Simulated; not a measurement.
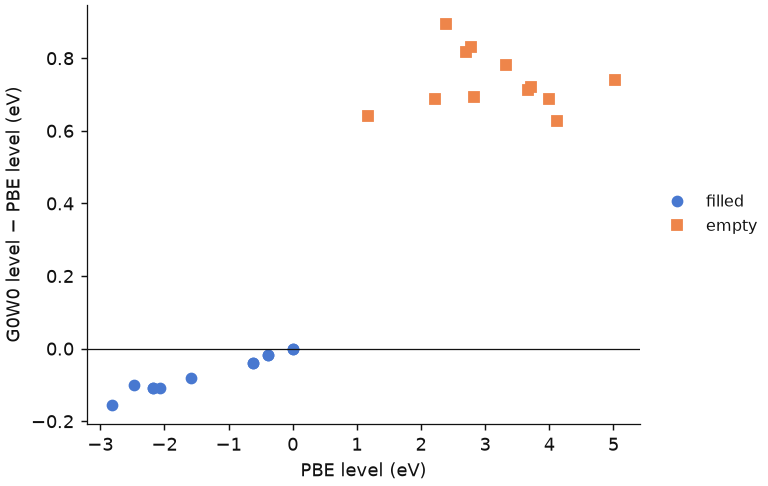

Change of each level from PBE to G0W0 against its PBE energy, both sets counted from their own valence top.

System: Li3As, space group Fm-3m, 4 atoms in the primitive cell, relaxed with r2SCAN; cubic a = 6.108 Å. Starting point: PBE, built-in PAW set, no spin polarisation, no spin-orbit coupling, 4×4×4 k mesh, 420 eV cutoff, fixed occupations. Many-body step: G0W0 with empty bands 92, screening cutoff 80 eV and frequency treatment contour deformation.

> By how much does the gap open?

Over the k points that were corrected, the smallest gap goes from 1.17 eV in PBE (Γ to X) to 1.81 eV in G0W0 (Γ to X), a change of +0.64 eV (+55 %).

> What are the quasiparticle weights at the band edges?

The quasiparticle weight (renormalisation factor) lies between 0.73 and 0.77 for the top filled and first empty levels.

> Is the valence band stretched or squeezed?

Down to 2.8 eV under the top, the filled levels drop by about 0.05 eV more for each eV of depth, so the valence band is stretched by about 5 %.

```
k point  PBE direct gap (eV)  G0W0 direct gap (eV)
      Γ                 2.39                  3.29
      L                 3.33                  4.18
      X                 3.35                  4.10
```

The k mesh is coarse (spacing up to 0.45 Å⁻¹), so the values aren't converged. Spin-orbit coupling is left out, which matters for As. The cell was built by a generator and needn't be a form met in nature. Bands, cutoffs and mesh are finite, so these values aren't at the basis limit.

Run time: the run behind this (4 atoms in its input) took 6.8 s of wall time on 2 threads of Arm Neoverse V2, with a peak memory of 0.3 GiB. Launch command: `dft run input.yaml --threads 2 --pin off --max-ram 3686MiB --backend cpu --events-out ev --progress --plain --runs-dir out`. The host was shared with other jobs. The program was a development build.
